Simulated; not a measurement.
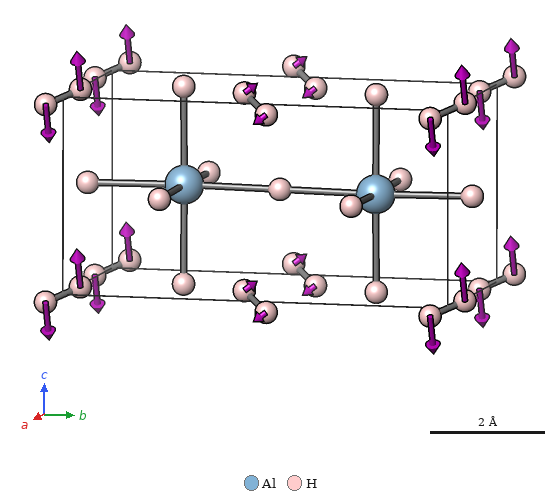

This is a relaxation of crystalline AlH₅ (a generated structure, set up in P-1). The starting structure is drawn; purple arrows show the displacements, 30 times their true length.

A ball-and-stick model of the cell of the calculation, reduced to other axes, seen slightly off an axis. Lengths and directions refer to the drawn axes.

Computed with an electronic-structure code, DFT PBE, scalar-relativistic, plane waves, PAW. (plane-wave cutoff 420 eV; k-point mesh 10 × 10 × 6; occupations fixed; no spin polarisation; cell and atoms relaxed; force threshold 0.001 eV/Å; at most 60 steps)

Describe the change and its energy.

The energy falls by less than 0.05 meV per atom in 8 accepted moves (12 points after the start). The largest force component goes from 0.0058 to 0.00054 eV/Å. Pressure: 0.01 GPa at the start and 0.00 GPa at the end. The line search rejected the trial steps at points 6, 8, 10 of the run, counted from 0. At 1 point the geometry stayed and the basis and grid were re-selected for the new cell (energy shift of less than 0.05 meV per atom at most each time). The largest moves relative to the cell, 0.029 Å, are those of H atoms. Largest moves by element: H 0.029 Å, Al 0.002 Å. The drawn cell changes at constant volume: a unchanged at 3.513 Å, b 7.017 → 7.018 Å (0.0 %), c 3.524 → 3.523 Å (0.0 %). The space group, which depends on the tolerance, stays P-1 (No. 2). The run took 6.2 min on 1 thread of Intel(R) Xeon(R) Processor @ 2.70GHz, with other jobs on the host, peak memory 0.71 GiB.
